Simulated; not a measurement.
## Field-gradient calculation of Ta2O5 (part 1 of 2)

Ta2O5 (C2/c, 14 atoms in the cell), computed with DFT, PBE, plane waves, PAW, no spin polarisation.

Some settings of this run were made unusual or wrong on purpose.

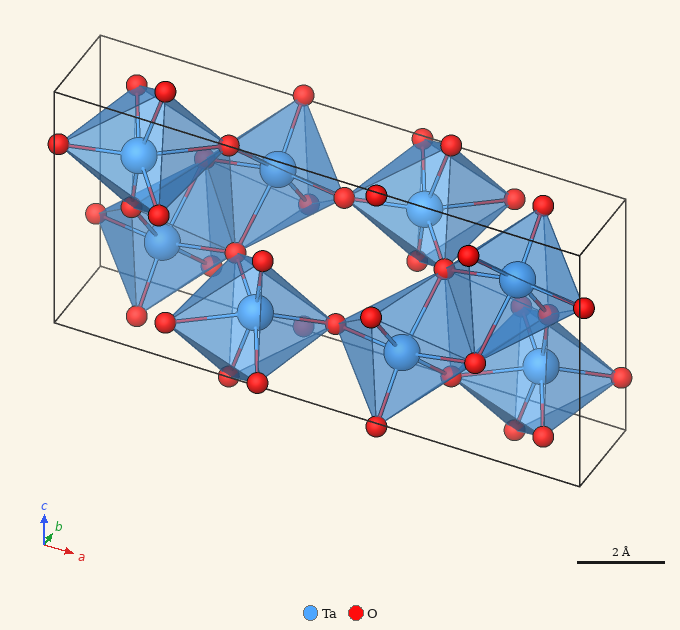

*The structure as given in the input (polyhedral view of the cell 2 times as large as that of the calculation, set on its symmetry axes, seen slightly off an axis; polyhedra are completed across the faces of the cell).*

### The input
```yaml
crystal:
  lattice:
    - [6.39265, -2.42685, 0.0]
    - [6.39265, 2.42685, 0.0]
    - [-1.36195, 0.0, 5.35719]
  atoms:
    - { symbol: Ta, position: [0.8941743631, 0.3851098007, 0.762877082] }
    - { symbol: Ta, position: [0.6148901993, 0.1058256369, 0.737122918] }
    - { symbol: Ta, position: [0.1058256369, 0.6148901993, 0.237122918] }
    - { symbol: Ta, position: [0.3851098007, 0.8941743631, 0.262877082] }
    - { symbol: O, position: [0.9059273262, 0.0940726738, 0.75] }
    - { symbol: O, position: [0.0940726738, 0.9059273262, 0.25] }
    - { symbol: O, position: [0.3347374809, 0.4489618207, 0.5313838462] }
    - { symbol: O, position: [0.5510381793, 0.6652625191, -0.0313838462] }
    - { symbol: O, position: [0.6652625191, 0.5510381793, 0.4686161538] }
    - { symbol: O, position: [0.4489618207, 0.3347374809, 1.0313838462] }
    - { symbol: O, position: [0.8675446233, 0.7219522345, 0.871893179] }
    - { symbol: O, position: [0.2780477655, 0.1324553767, 0.628106821] }
    - { symbol: O, position: [0.1324553767, 0.2780477655, 0.128106821] }
    - { symbol: O, position: [0.7219522345, 0.8675446233, 0.371893179] }
kpoints:
  mp_grid: { grid: [5, 5, 4] }
scf:
  occupations: { method: fermi_dirac, width: 0.02 }
  mixing: { algorithm: anderson, beta: 0.005, ndim: 1 }
  max_iter: 100
hamiltonian:
  xc: pbe
  pseudopotentials: { kind: paw, frozen_core: stored }
output:
  forces: true
  stress: true
  populations: true
  efg: { quadrupole_moments_barn: { Ta: 3.17, O: -0.02558 } }
```

Hardware: 1 thread of AMD EPYC (Zen 5), 64 GiB of memory available, shared host.

Run as:
```bash
dft run input.yaml --threads 1 --pin off --max-ram 3072MiB --backend cpu --events-out ev --progress --plain --runs-dir out
```

### Log
```
Ta: output.efg is read without spin–orbit coupling, which moves field gradients at and beside such atoms by some per cent and up to a factor of two; PAW files take it under magnetization.noncollinear and magnetization.spin_orbit
Engine: dft, x86_64-unknown-linux-gnu
Pseudopotentials: kind: paw
Pseudopotential: Ta, paw, valence charge 13, recommended cutoff 420 eV (normal), Ta.paw
Pseudopotential: O, paw, valence charge 6, recommended cutoff 420 eV (normal), O.paw
Functional definition: PBE
  parameter kappa = 0.804
  parameter beta = 0.06672455060314922
  exchange = pbe_x(kappa = kappa, mu = beta*pi^2/3)
  correlation = pbe_c(beta = beta)
Crystal: 14 atoms, lattice volume = 166.223 Å³
Basis set: ecut = 420 eV, 3249 PW (Γ), exchange–correlation on 96×96×80 points (8 copies of the dense FFT grid, shifted against one another)
Bands: 70, of which v1, the nominal top of the filled ones, is band 56 counted from 1 (55 counted from 0)
Symmetry: 4 space group operations
Space group: C2/c (ITA 15), of the structure as read, at distance tolerance 5.5e-5 Å
k-points: 33 of 100
Non-local potential: Ta, projectors of the file, l = 0: 3, l = 1: 2, l = 2: 2, l = 3: 1
Non-local potential: O, projectors of the file, l = 0: 2, l = 1: 2, l = 2: 1
PAW form: soft (Blöchl's): semilocal exchange-correlation on the pseudo side does not see the compensation charge
PAW one-centre angular grid: Ta, 590 points (default); XC on 64 Gauss nodes
PAW one-centre angular grid: O, 110 points (default); XC on 64 Gauss nodes
Initial density: superposition of atomic densities (neutral atoms: chi_scale 0, normalization atom), corrected by the library's trained network
Initial wavefunctions: pseudopotential atomic-orbital guess
Functional: x = pbe(κ = 0.804, μ = 0.2195149727645171), c = pbe(β = 0.06672455060314922)
SCF iter   1: F=—  HF=-45418.181375 eV  |F-HF|=—  |Δ(HF+E_count)|=         —  Δρ=3.33e-3  dr2=1.04e-2  ethr=1.77e-3  ⟨swp⟩=6.0  Hψ=8908  notcnv=0  defer=65
preconditioner: auto → Resta (q_TF=auto, 2.555 Å⁻¹)  ε∞=6.0  [insulator: Δε(μ)=3.294 eV  Ē_g=11.497 eV  σ=0.020 eV  W_gap=1.00  n_scr=40 (ndim 1)  ℏωp=25.8 eV  f_vac=0.036  D(μ)=0.00/eV (n_scr^D=0)  ε∞_Penn≈6.0]
SCF iter   2: F=—  HF=-45418.179972 eV  |F-HF|=—  |Δ(HF+E_count)|=   1.40e-3  Δρ=3.26e-3  dr2=9.84e-3  ethr=9.33e-6  ⟨swp⟩=2.0  Hψ=4319  notcnv=0  defer=92
SCF iter   3: F=—  HF=-45418.179983 eV  |F-HF|=—  |Δ(HF+E_count)|=   1.10e-5  Δρ=3.24e-3  dr2=9.68e-3  ethr=8.78e-6  ⟨swp⟩=1.0  Hψ=2055  notcnv=0  defer=92
SCF iter   4: F=—  HF=-45418.179989 eV  |F-HF|=—  |Δ(HF+E_count)|=   5.94e-6  Δρ=3.22e-3  dr2=9.53e-3  ethr=8.64e-6  ⟨swp⟩=1.0  Hψ=2055  notcnv=0  defer=92
SCF iter   5: F=—  HF=-45418.179994 eV  |F-HF|=—  |Δ(HF+E_count)|=   5.12e-6  Δρ=3.20e-3  dr2=9.38e-3  ethr=8.51e-6  ⟨swp⟩=1.0  Hψ=2055  notcnv=0  defer=92
SCF iter   6: F=—  HF=-45418.180000 eV  |F-HF|=—  |Δ(HF+E_count)|=   5.86e-6  Δρ=3.18e-3  dr2=9.23e-3  ethr=8.37e-6  ⟨swp⟩=1.0  Hψ=2055  notcnv=0  defer=92
SCF iter   7: F=—  HF=-45418.180008 eV  |F-HF|=—  |Δ(HF+E_count)|=   7.75e-6  Δρ=3.16e-3  dr2=9.09e-3  ethr=8.24e-6  ⟨swp⟩=1.0  Hψ=2055  notcnv=0  defer=92
SCF iter   8: F=—  HF=-45418.180014 eV  |F-HF|=—  |Δ(HF+E_count)|=   6.16e-6  Δρ=3.14e-3  dr2=8.95e-3  ethr=8.11e-6  ⟨swp⟩=1.0  Hψ=2055  notcnv=0  defer=92
SCF iter   9: F=—  HF=-45418.180023 eV  |F-HF|=—  |Δ(HF+E_count)|=   9.51e-6  Δρ=3.12e-3  dr2=8.81e-3  ethr=7.99e-6  ⟨swp⟩=1.0  Hψ=2055  notcnv=0  defer=92
SCF iter  10: F=—  HF=-45418.180025 eV  |F-HF|=—  |Δ(HF+E_count)|=   1.95e-6  Δρ=3.10e-3  dr2=8.67e-3  ethr=7.86e-6  ⟨swp⟩=1.0  Hψ=2055  notcnv=0  defer=92
SCF iter  11: F=—  HF=-45418.180031 eV  |F-HF|=—  |Δ(HF+E_count)|=   5.64e-6  Δρ=3.08e-3  dr2=8.54e-3  ethr=7.74e-6  ⟨swp⟩=1.0  Hψ=2055  notcnv=0  defer=92
SCF iter  12: F=—  HF=-45418.180039 eV  |F-HF|=—  |Δ(HF+E_count)|=   8.44e-6  Δρ=3.06e-3  dr2=8.41e-3  ethr=7.62e-6  ⟨swp⟩=1.0  Hψ=2055  notcnv=0  defer=92
SCF iter  13: F=—  HF=-45418.180046 eV  |F-HF|=—  |Δ(HF+E_count)|=   6.83e-6  Δρ=3.04e-3  dr2=8.28e-3  ethr=7.50e-6  ⟨swp⟩=1.0  Hψ=2055  notcnv=0  defer=92
SCF iter  14: F=—  HF=-45418.180057 eV  |F-HF|=—  |Δ(HF+E_count)|=   1.05e-5  Δρ=3.02e-3  dr2=8.15e-3  ethr=7.39e-6  ⟨swp⟩=1.0  Hψ=2055  notcnv=0  defer=92
SCF iter  15: F=—  HF=-45418.180063 eV  |F-HF|=—  |Δ(HF+E_count)|=   5.84e-6  Δρ=3.00e-3  dr2=8.03e-3  ethr=7.28e-6  ⟨swp⟩=1.0  Hψ=2055  notcnv=0  defer=92
SCF iter  16: F=—  HF=-45418.180067 eV  |F-HF|=—  |Δ(HF+E_count)|=   4.95e-6  Δρ=2.98e-3  dr2=7.91e-3  ethr=7.17e-6  ⟨swp⟩=1.0  Hψ=2055  notcnv=0  defer=92
SCF iter  17: F=—  HF=-45418.180077 eV  |F-HF|=—  |Δ(HF+E_count)|=   9.45e-6  Δρ=2.96e-3  dr2=7.79e-3  ethr=7.06e-6  ⟨swp⟩=1.0  Hψ=2055  notcnv=0  defer=92
SCF iter  18: F=—  HF=-45418.180087 eV  |F-HF|=—  |Δ(HF+E_count)|=   1.02e-5  Δρ=2.95e-3  dr2=7.67e-3  ethr=6.95e-6  ⟨swp⟩=1.0  Hψ=2055  notcnv=0  defer=92
SCF iter  19: F=—  HF=-45418.180095 eV  |F-HF|=—  |Δ(HF+E_count)|=   7.44e-6  Δρ=2.93e-3  dr2=7.56e-3  ethr=6.85e-6  ⟨swp⟩=1.0  Hψ=2055  notcnv=0  defer=92
SCF iter  20: F=—  HF=-45418.180101 eV  |F-HF|=—  |Δ(HF+E_count)|=   6.54e-6  Δρ=2.91e-3  dr2=7.44e-3  ethr=6.75e-6  ⟨swp⟩=1.0  Hψ=2055  notcnv=0  defer=92
SCF iter  21: F=—  HF=-45418.180115 eV  |F-HF|=—  |Δ(HF+E_count)|=   1.41e-5  Δρ=2.89e-3  dr2=7.33e-3  ethr=6.65e-6  ⟨swp⟩=1.0  Hψ=2055  notcnv=0  defer=92
SCF iter  22: F=—  HF=-45418.180120 eV  |F-HF|=—  |Δ(HF+E_count)|=   4.71e-6  Δρ=2.87e-3  dr2=7.23e-3  ethr=6.55e-6  ⟨swp⟩=1.0  Hψ=2055  notcnv=0  defer=92
SCF iter  23: F=—  HF=-45418.180131 eV  |F-HF|=—  |Δ(HF+E_count)|=   1.12e-5  Δρ=2.86e-3  dr2=7.12e-3  ethr=6.45e-6  ⟨swp⟩=1.0  Hψ=2055  notcnv=0  defer=92
SCF iter  24: F=—  HF=-45418.180137 eV  |F-HF|=—  |Δ(HF+E_count)|=   5.74e-6  Δρ=2.84e-3  dr2=7.02e-3  ethr=6.36e-6  ⟨swp⟩=1.0  Hψ=2055  notcnv=0  defer=92
SCF iter  25: F=—  HF=-45418.180148 eV  |F-HF|=—  |Δ(HF+E_count)|=   1.13e-5  Δρ=2.82e-3  dr2=6.92e-3  ethr=6.27e-6  ⟨swp⟩=1.0  Hψ=2055  notcnv=0  defer=92
SCF iter  26: F=—  HF=-45418.180156 eV  |F-HF|=—  |Δ(HF+E_count)|=   7.37e-6  Δρ=2.80e-3  dr2=6.82e-3  ethr=6.17e-6  ⟨swp⟩=1.0  Hψ=2055  notcnv=0  defer=92
SCF iter  27: F=—  HF=-45418.180156 eV  |F-HF|=—  |Δ(HF+E_count)|=   3.93e-7  Δρ=2.79e-3  dr2=6.72e-3  ethr=6.08e-6  ⟨swp⟩=1.0  Hψ=2055  notcnv=0  defer=92
SCF iter  28: F=—  HF=-45418.180167 eV  |F-HF|=—  |Δ(HF+E_count)|=   1.05e-5  Δρ=2.77e-3  dr2=6.62e-3  ethr=6.00e-6  ⟨swp⟩=1.0  Hψ=2055  notcnv=0  defer=92
SCF iter  29: F=—  HF=-45418.180174 eV  |F-HF|=—  |Δ(HF+E_count)|=   7.24e-6  Δρ=2.75e-3  dr2=6.53e-3  ethr=5.91e-6  ⟨swp⟩=1.0  Hψ=2055  notcnv=0  defer=92
SCF iter  30: F=—  HF=-45418.180182 eV  |F-HF|=—  |Δ(HF+E_count)|=   8.08e-6  Δρ=2.74e-3  dr2=6.43e-3  ethr=5.83e-6  ⟨swp⟩=1.0  Hψ=2055  notcnv=0  defer=92
SCF iter  31: F=—  HF=-45418.180389 eV  |F-HF|=—  |Δ(HF+E_count)|=   2.08e-4  Δρ=2.72e-3  dr2=6.34e-3  ethr=8.93e-7  ⟨swp⟩=8.1  Hψ=6245  notcnv=0
Mixer restart at iter 31: flushing history
iteration 31: the SCF's residuals had fallen too slowly under its mixing. It goes on by minimising its free energy, and can end on another state than longer mixing would; under `scf.algorithm: density_mixing` no SCF does so, but by `scf.convergence.dm_fallback`
SCF iter  32: F=—  HF=-45418.183153 eV  |F-HF|=—  |Δ(HF+E_count)|=   2.76e-3  Δρ=1.03e-3  dr2=1.37e-3  ethr=8.93e-7  ⟨swp⟩=8.2  Hψ=16671  notcnv=0
SCF iter  33: F=—  HF=-45418.182760 eV  |F-HF|=—  |Δ(HF+E_count)|=   3.93e-4  Δρ=1.94e-4  dr2=1.16e-4  ethr=8.93e-7  ⟨swp⟩=5.5  Hψ=11284  notcnv=0
SCF iter  34: F=—  HF=-45418.182733 eV  |F-HF|=—  |Δ(HF+E_count)|=   2.72e-5  Δρ=8.72e-5  dr2=1.07e-5  ethr=1.04e-7  ⟨swp⟩=4.0  Hψ=8424  notcnv=0
SCF iter  35: F=—  HF=-45418.182730 eV  |F-HF|=—  |Δ(HF+E_count)|=   2.47e-6  Δρ=2.04e-5  dr2=1.07e-6  ethr=9.56e-9  ⟨swp⟩=2.2  Hψ=6632  notcnv=0
SCF iter  36: F=—  HF=-45418.182730 eV  |F-HF|=—  |Δ(HF+E_count)|=   2.44e-7  Δρ=6.98e-6  dr2=7.00e-8  ethr=8.93e-11  ⟨swp⟩=3.2  Hψ=9061  notcnv=0
SCF iter  37: F=-45418.182730 eV  HF=-45418.182730 eV  |F-HF|=6.90e-9  |Δ(HF+E_count)|=   1.64e-8  Δρ=1.57e-6  dr2=7.38e-9  ethr=6.25e-11  ⟨swp⟩=2.5  Hψ=7675  notcnv=0
SCF iter  38: F=-45418.182730 eV  HF=-45418.182730 eV  |F-HF|=6.90e-9  |Δ(HF+E_count)|=  7.28e-12  Δρ=1.57e-6  dr2=7.40e-9  ethr=6.59e-12  ⟨swp⟩=2.0  Hψ=7412  notcnv=0
SCF 1 converged in 38 iterations: F = -45418.182730 eV  dr2 = 7.40e-9
  greatest PAW one-centre occupation: 0.999 electrons in one spin orbital (limit 2), on the Ta atom at site 3 (counted from 0), in its partial waves of l = 0
```

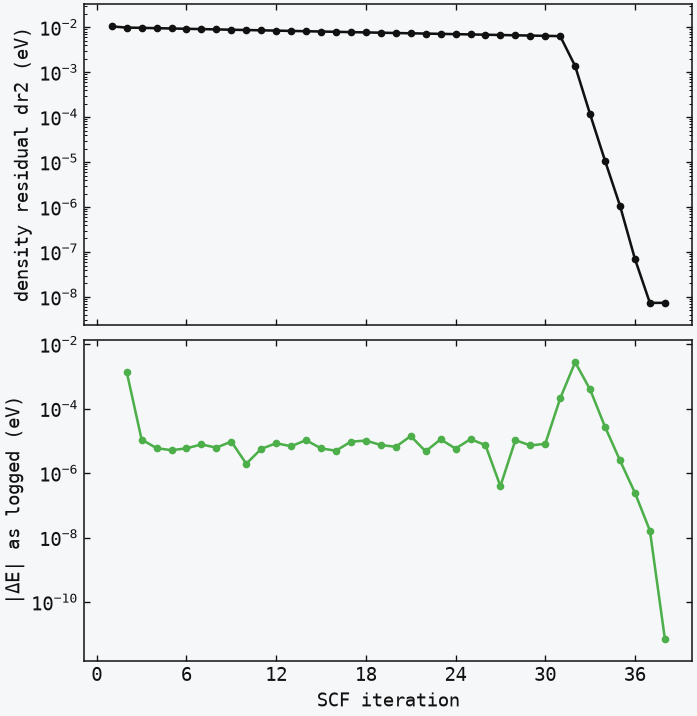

*Convergence of the self-consistent field: density residual dr2 and size of the energy change against the SCF iteration.*

The residual lingers near 8 × 10⁻³ from about step 1 to 31 before it falls again.

The run behind this (14 atoms in its input) took 55 s on one thread of AMD EPYC 9R45 (Zen 5). The machine was shared with other jobs. The program was a development build.
